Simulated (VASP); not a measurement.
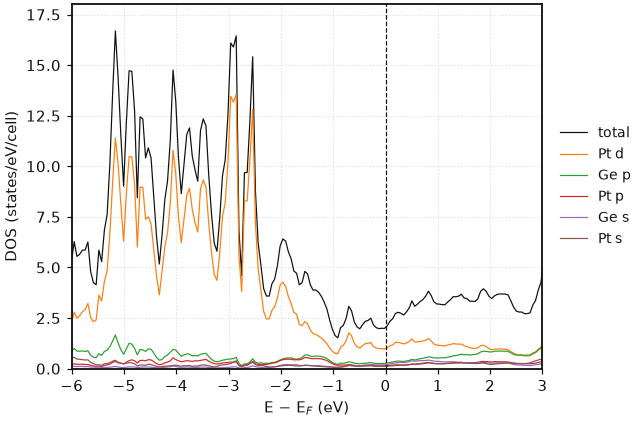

Write a caption that states what the plot shows.

Density of states of PtGe, space group Pnma (No. 62), 8 atoms in the cell (a = 5.82 Å, b = 3.75 Å, c = 6.18 Å, α = 90.00°, β = 90.00°, γ = 90.00°). Level of theory: PBE, VASP PAW PBE potentials, release 64 (Ge_d, Pt), no spin polarisation, no spin-orbit coupling, 6×8×6 k mesh in the self-consistent step, 520 eV cutoff, Gaussian smearing of 0.1 eV; code VASP 6.6.1. Energies are counted from the Fermi level. The partial curves are projected inside the PAW spheres; the rest of the total lies in parts that aren't drawn and between the spheres.

It is a metal. The density of states at the Fermi level is about 2.3 per eV and cell (mean within 0.25 eV), or 0.28 per atom. By projected weight, the states within 0.3 eV of the Fermi level are Pt d (57 %) and Ge p (15 %).

The density of states was taken on a 9×12×9 mesh with the tetrahedron method. Spin-orbit coupling is left out, which matters for Pt. The cell was built by a generator and needn't be a form met in nature.

Time and hardware: the VASP run behind this (8 atoms in its input) took 3.2 min of wall time on 4 MPI ranks of AMD EPYC 9R45 (Zen 5). Command: `mpirun -np 4 vasp_std > vasp.out`. The host was shared with other jobs.
